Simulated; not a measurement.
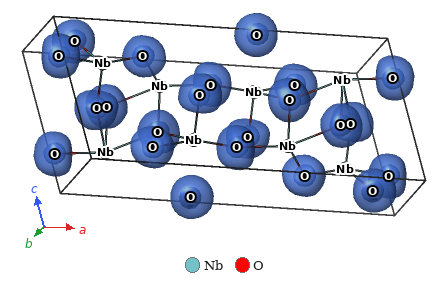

Nb₂O₅. Isosurface of the electron localisation function at 0.75 (blue), seen at an oblique angle. Core shells and regions of very low density are left out. Sticks mark near contacts.

Space group C2/c; computed pressure about −2 GPa in this cell.

The calculation used an electronic-structure code, DFT, PBE, plane-wave PAW, default files, scalar-relativistic.

```cif
data_structure
_symmetry_space_group_name_H-M 'P 1'
_symmetry_Int_Tables_number 1
_cell_length_a 12.9797
_cell_length_b 4.9757
_cell_length_c 5.6690
_cell_angle_alpha 90.000
_cell_angle_beta 105.050
_cell_angle_gamma 90.000
_cell_volume 353.57
loop_
_atom_site_label
_atom_site_type_symbol
_atom_site_fract_x
_atom_site_fract_y
_atom_site_fract_z
_atom_site_occupancy
Nb1 Nb 0.14136 0.75722 0.25118 1
Nb2 Nb 0.64136 0.25722 0.25118 1
Nb3 Nb 0.35864 0.25722 0.24882 1
Nb4 Nb 0.85864 0.75722 0.24882 1
Nb5 Nb 0.35864 0.74278 0.74882 1
Nb6 Nb 0.85864 0.24278 0.74882 1
Nb7 Nb 0.14136 0.24278 0.75118 1
Nb8 Nb 0.64136 0.74278 0.75118 1
O1 O 0.38745 0.94788 0.01996 1
O2 O 0.88745 0.44788 0.01996 1
O3 O 0.11255 0.44788 0.48004 1
O4 O 0.61255 0.94788 0.48004 1
O5 O 0.11255 0.55212 0.98004 1
O6 O 0.61255 0.05212 0.98004 1
O7 O 0.38745 0.05212 0.51996 1
O8 O 0.88745 0.55212 0.51996 1
O9 O 0.29487 0.56635 0.37295 1
O10 O 0.79487 0.06635 0.37295 1
O11 O 0.20513 0.06635 0.12705 1
O12 O 0.70513 0.56635 0.12705 1
O13 O 0.20513 0.93365 0.62705 1
O14 O 0.70513 0.43365 0.62705 1
O15 O 0.29487 0.43365 0.87295 1
O16 O 0.79487 0.93365 0.87295 1
O17 O 0.00000 0.87965 0.25000 1
O18 O 0.50000 0.37965 0.25000 1
O19 O 0.00000 0.12035 0.75000 1
O20 O 0.50000 0.62035 0.75000 1
```

**Describe the localisation domains.**

The surface consists of 20 regions wrapped around O (the valence shell of each), counted in one cell of 28 atoms. Regions shared between cells count once.

Values along some short contacts:
Nb–O (1.80 Å): the ELF peaks at about 0.80 in the valence shell of O, 0.5 Å from its nucleus, and drops to about 0.30 between the two atoms. Nb–O (1.93 Å): the ELF peaks at about 0.80 in the valence shell of O, 0.6 Å from its nucleus, and drops to about 0.25 between the two atoms; no localised pair shows between them.

**Does the calculation make it a metal, or give it a gap?**

It is gapped, with a Kohn–Sham gap of 2.5 eV at the computed k-points, an upper bound to the gap of this method.

The run behind this (14 atoms in its input) needed 28 s (wall time) on 4 threads of Intel Xeon Platinum 8488C (Sapphire Rapids), with a peak memory of 0.94 GiB. Launch command: `dft run input.yaml --threads 4 --pin off --max-ram 8192MiB --backend cpu --events-out ev --progress --plain --runs-dir out`. The host was shared, and the program was a development build.
